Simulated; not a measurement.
**MnBr$_{2}$: density, localisation and related maps**

The calculation's input:

```
crystal:
  lattice:
    - [3.8748210917, 0.0, 0.0]
    - [-3.8748210917, 6.7119378078, 0.0028202351]
    - [0.0, 0.0030105023, 7.1907043461]
  atoms:
    - { symbol: Mn, position: [0.0, 0.0, 0.0], spin: 4.85 }
    - { symbol: Br, position: [0.3341557837, 0.3341557837, 0.2100489473] }
    - { symbol: Br, position: [0.6658442163, 0.1658442163, 0.7899510527] }
    - { symbol: Mn, position: [0.0, 0.5, 0.0], spin: -4.85 }
    - { symbol: Br, position: [0.3341557837, 0.8341557837, 0.2100489473] }
    - { symbol: Br, position: [0.6658442163, 0.6658442163, 0.7899510527] }
basis:
  ecutwfc: 420
kpoints:
  mp_grid: { grid: [12, 6, 4] }
hamiltonian:
  xc: pbe
scf:
  occupations: { method: gaussian, width: 0.02 }
output:
  forces: true
  stress: true
  eigenvalues: true
  populations: true
  write_density: true
  write_potential: true
  elf: true
  volumetric_format: npy
magnetization:
  spin_polarized: true
relax:
  adjacent_minimum: "off"
  f_tol: 0.001
  max_steps: 60
  cell: { stress_tol: 0.01 }
```

Launched as:

```sh
dft run input.yaml --threads 3 --pin off --max-ram 7680MiB --backend cpu --events-out ev --progress --plain --runs-dir out
```

Below, planes, directions and counts refer to the cell of the magnetic structure (a = 6.72 Å, b = 3.87 Å, c = 7.21 Å, α = 90.00°, β = 90.06°, γ = 90.00°).

The fields are those of the relaxed geometry.

Space group C2/m; a generated structure, not necessarily the stable one; spin-polarised.

Theory: DFT PBE, scalar-relativistic, plane waves, PAW.

Core electrons are frozen (PAW), and the valence fields are smoothed inside the atomic spheres.

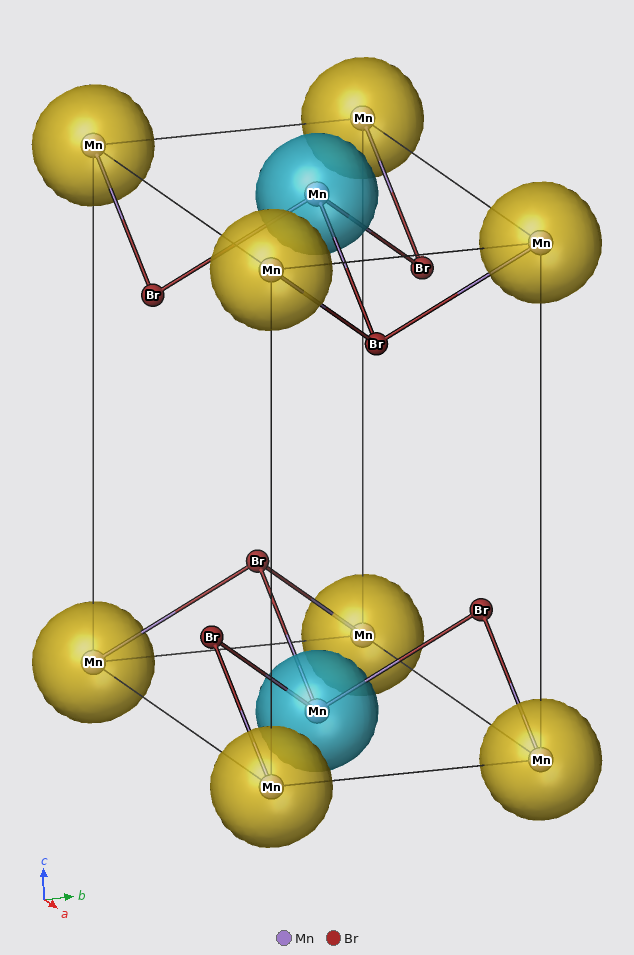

Figure 1. Isosurfaces of the spin density (up minus down) at +0.4 (yellow) and −0.4 e/Å³ (cyan), seen slightly off an axis. Sticks mark near contacts.

**Which atoms carry the moments, and with what signs?**

The largest spin moments sit on Mn: +4.4 μB and −4.4 μB in one cell of 6 atoms: antiferromagnetic in this solution, which needn't be the ground state, with some nearest magnetic neighbours parallel and some opposed. The cell of the calculation (6 atoms) carries 0.0 μB of net spin moment.

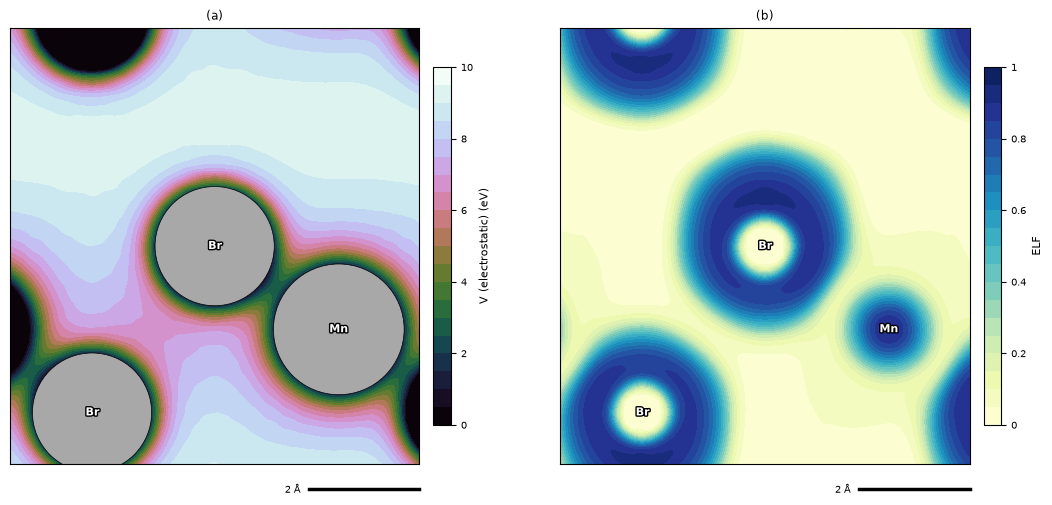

Figure 2. (a) electrostatic potential (local pseudopotential plus Hartree) felt by an electron; (b) electron localisation function on the (010) plane of the cell of the magnetic structure. Grey discs cover the atomic cores in the potential map.

**Read the bonding off the picture.**

Atoms in the plane: Br and Mn. Mn–Br (2.71 Å): the ELF is about 0.45 at the midpoint. The features right at Mn lie inside the PAW spheres, where the map follows smoothed inner orbitals and isn't to be read closely. Outside the cores the potential energy rises away from the atoms and is highest about 2.2 Å from the nearest atoms; its zero is arbitrary.

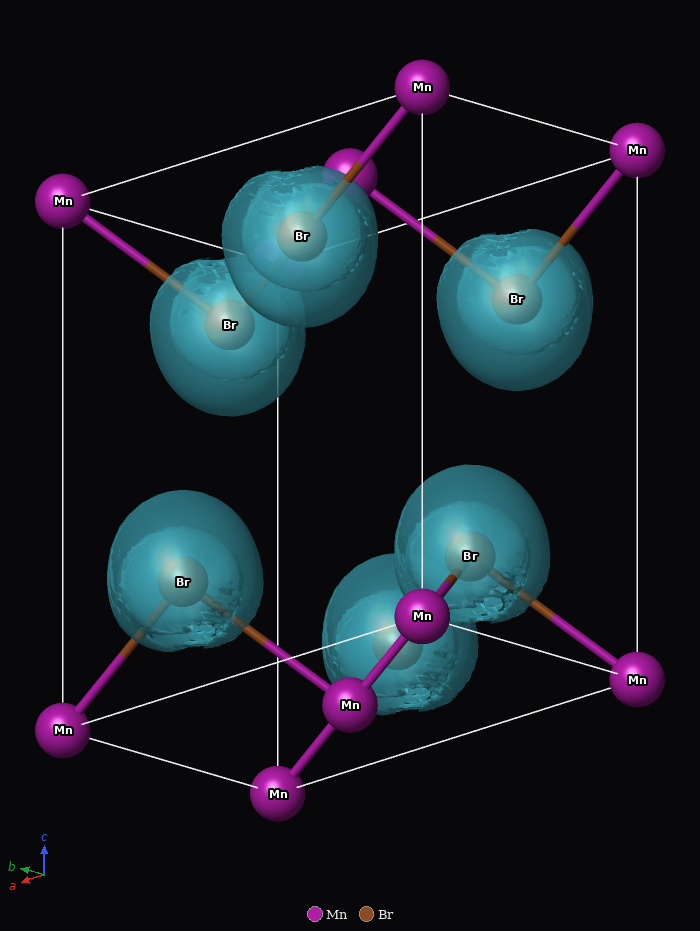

Figure 3. Isosurface of the electron localisation function at 0.85 (cyan), seen at an oblique angle. Only the valence region is drawn (cores and ρ < 0.01 e/Å³ removed). Sticks mark near contacts.

**Where are the electrons localised?**

The ELF exceeds this value in four regions wrapped around Br (the valence shell of each), counted in one cell of 6 atoms. Regions shared between cells count once. Along the contacts the grid gives the following. Mn–Br (2.69 Å): the ELF is about 0.45 at the midpoint.

**Does the calculation give a band gap?**

It is gapped, with a Kohn–Sham gap of 1.8 eV at the computed k-points, an upper bound to the gap of this method.

Run time: the PBE cell relaxation behind this (6 atoms in its input) needed 3.3 min of wall time on 3 threads of Arm Neoverse V2, with a peak memory of 1.1 GiB. The host was shared with other jobs. The program was a development build.
